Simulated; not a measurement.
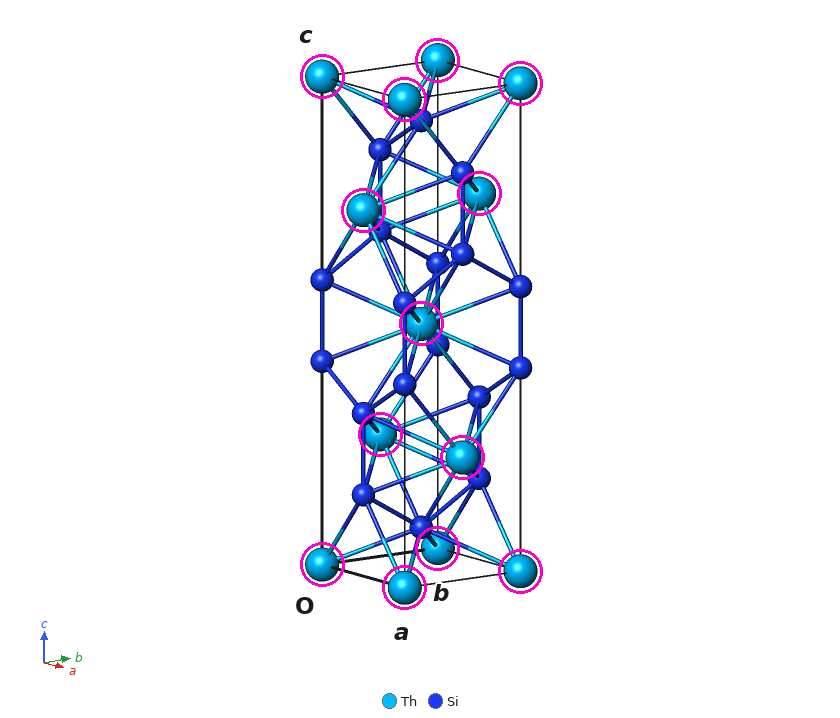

Crystal: ThSi2, the geometry relaxed at fixed volume with DFT PBEsol, scalar-relativistic, plane waves, PAW. One unit cell; the ringed atoms, with their copies on corners, edges and faces, form one crystallographic orbit. All values are computed from the atomic coordinates in the standard setting (tolerance 0.002 Å).

a = 4.095 Å, b = 4.095 Å, c = 14.340 Å, α = 90.00°, β = 90.00°, γ = 90.00°; space group I4_1/amd (No. 141, origin choice 1).

Which Wyckoff position do the ringed atoms fill?

Th on 4a, site symmetry -4m2: 32 operations a cell over 8 that keep the site give 4 atoms, with 0 free parameters.

List their coordinates.

(0, 0, 0); (0, 1/2, 1/4); (1/2, 1/2, 1/2); (1/2, 0, 3/4).

A run of the PBEsol fixed-volume relaxation behind this needed 7.3 s of wall time on 4 threads of Intel Xeon Platinum 8559C (Emerald Rapids). Shared host; development build.
